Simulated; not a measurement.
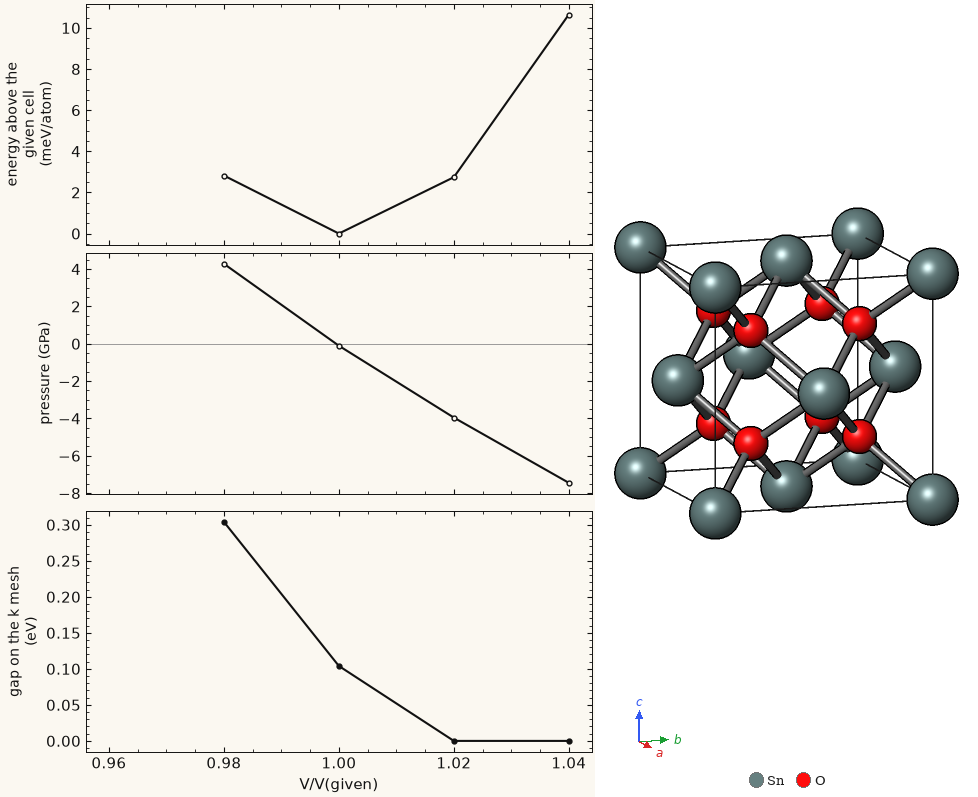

The figure shows the energy above the given cell, pressure and gap on the k mesh against V/V(given) for SnO₂, space group Fm-3m (No. 225) (cell built by us, not taken from a database). The conventional cell is drawn beside the plot.

Cell as given: a = 3.596 Å, b = 3.596 Å, c = 3.596 Å, α = 60.00°, β = 60.00°, γ = 60.00°; 3 atoms.

Method: plane-wave density functional theory, PAW datasets, Gaussian smearing 0.05 eV: equation of state, the given cell scaled in volume with shape and atoms relaxed at each volume (as far as symmetry leaves them free); third-order Birch-Murnaghan fit. Level: PBEsol, no spin polarisation.

```
    setting     value
    PAW set    soft_2
wave cutoff    420 eV
     k mesh  10×10×10
```

V(given) is 10.96 Å³/atom.

The point at V/V(given) 0.96 is left out of the plot. What does the calculation give there?

| V/V(given) | energy above the given cell (meV/atom) | pressure (GPa) | gap on the k mesh (eV) |
| --- | --- | --- | --- |
| 0.96 | 11.94 | 9.2 | 0.514 |

Run times: 5 of the runs behind this (PBEsol single point; inputs of 3 atoms) took 0.67 to 2.3 s of wall time each (median 0.69 s), on 4 threads (processor not recorded). Launch command: `dft run input.yaml --threads 4 --pin off --max-ram 4096MiB --backend cpu --events-out ev --progress --plain --runs-dir out`. The program was a development build.
